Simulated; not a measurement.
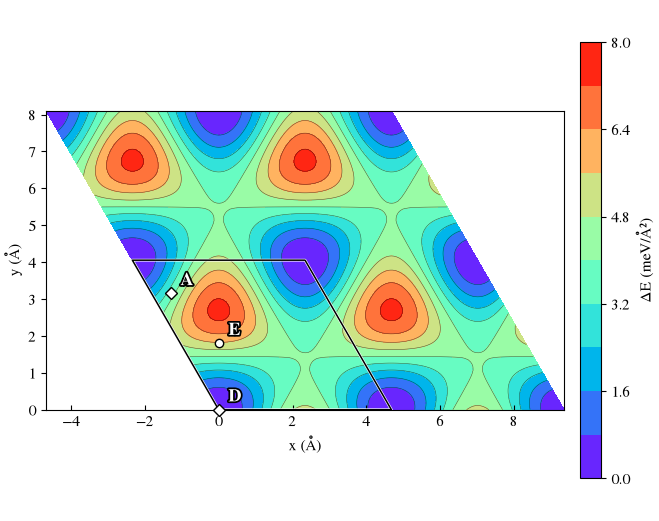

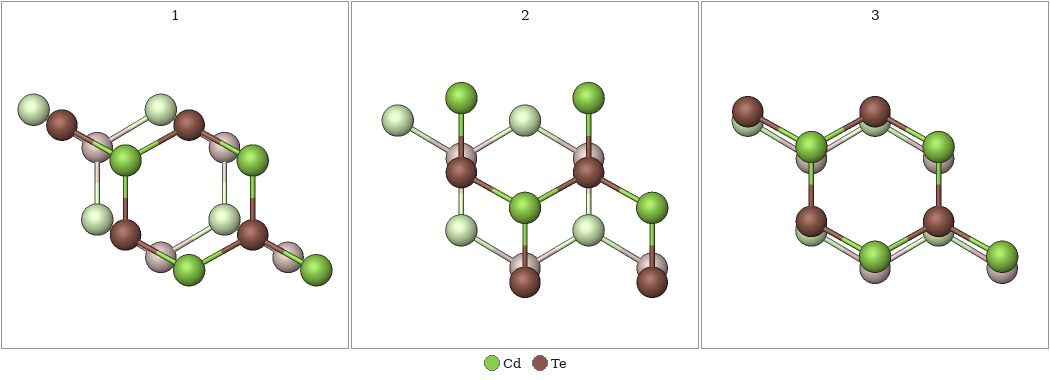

A bilayer of two CdTe sheets of the honeycomb type, the upper one turned by 180 degrees about the normal (4 atoms in the cell). The upper layer of a bilayer is slid over the lower one; relaxed at each slide: nothing; the origin of the map has Te4 above Cd1; the distance between the facing planes is held at 3.80 Å. Places are given modulo a cell vector. The map is drawn in real space over the plane of the slide. Grid: 9 × 9 points; 19 points were computed and 62 follow by symmetry. All energies are given in meV/Å² relative to the lowest grid point. At a held distance the lowest stacking need not be the one that binds best once the distance relaxes. These are results of DFT PBE+D3(BJ), scalar-relativistic, plane waves, PAW, not measurements. Settings: cutoff 420 eV, k-mesh 6×6×1, gaussian smearing 0.05 eV, no spin polarisation.

The picture shows filled contours, the outline of one cell of the 2 × 2 shown, lettered points. Between grid points the surface is interpolated. The numbered pictures are the structures at these points, in random order. They are seen from 5° off the normal. The lower layer is drawn fainter.

Which structure belongs to which point?

A is structure 1: (1/9, 7/9) of the cell vectors, 3.6 meV/Å²; D is structure 3: (0/9, 0/9) of the cell vectors, 0.0 meV/Å²; E is structure 2: (2/9, 4/9) of the cell vectors, 5.5 meV/Å².

PAW datasets: the set soft_1.

Run time: the run behind this (4 atoms in its input) took 5.7 min of wall time on one thread of Intel Xeon Platinum 8488C (Sapphire Rapids). Command: `dft run input.yaml --threads 1 --pin off --max-ram 3072MiB --backend cpu --events-out ev --progress --plain --runs-dir out`. The host was shared, and the program was a development build.
